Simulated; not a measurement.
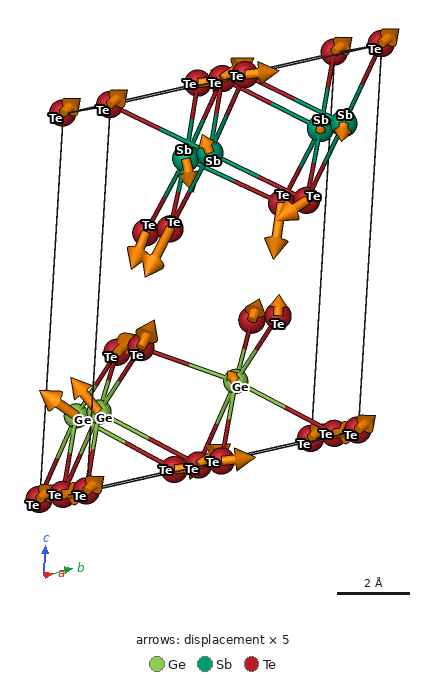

This is a relaxation of crystalline Ge$_{3}$Sb$_{4}$Te$_{12}$ (a generated structure, set up in P1) (coarse preliminary run). The starting structure is drawn; orange arrows show the displacements (the part carried along by the change of the cell is left out), 5 times their true length.

A ball-and-stick model of the cell of the calculation, reduced to other axes, seen from a free direction. Lengths and directions refer to the drawn axes.

Case: 1 of 4 Ge atoms taken out at random.

Computed with an electronic-structure code, DFT PBE, scalar-relativistic, plane waves, PAW. (plane-wave cutoff 420 eV; k-point mesh 2 × 2 × 2; occupations gaussian; smearing width 0.1 eV; mesh shifted by (0.5, 0.5, 0.5); no spin polarisation; cell and atoms relaxed; force threshold 0.04 eV/Å; at most 50 steps)

What happened in the run?

Answer. The energy falls by 30.5 meV per atom in 16 accepted moves (20 points after the start). Largest force component: 0.5 eV/Å at the start, 0.016 eV/Å at the end. The pressure goes from −0.88 to −0.03 GPa. The line search rejected the trial steps at points 5, 15, 18 of the run, counted from 0. The SCF was repeated once at an unchanged geometry on a basis and grid sized afresh for the cell, which shifted the energy by 0.2 meV per atom at most. The atom that moves furthest relative to the cell is a Te atom (0.36 Å roughly along [2 −1 −1]). By element the largest moves are Te 0.36 Å, Ge 0.27 Å, Sb 0.20 Å. The volume changes by −3.7 %, with a 8.310 → 8.288 Å (−0.3 %), b 8.310 → 8.478 Å (+2.0 %), c 11.454 → 10.935 Å (−4.5 %), α 68.7° → 70.5°, β 68.7° → 65.6°, γ 60.0° → 60.2°. Near-neighbour distances that change, for instance: Te–Te 3.920 → 3.146 Å, Te–Te 3.911 → 3.243 Å, Te–Te 3.858 → 3.201 Å, Te–Te 3.818 → 3.276 Å. New near contacts form, among them: Te–Te (3.86 → 3.20 Å), Te–Te (3.91 → 3.24 Å), Te–Te (3.92 → 3.15 Å). Bond angles that change, for instance: Te–Ge–Te 172.3° → 159.4°, Te–Ge–Te 171.9° → 159.9°, Ge–Te–Sb 179.5° → 169.0°. The space group stays P1 (No. 1). Cost: 6.5 min on 4 threads of AMD EPYC 7R43 64-Core Processor (Zen 3), on a shared host, peak memory 2.4 GiB.

Limits of the set-up: the k-point mesh may be coarse for a cell with partly filled bands.
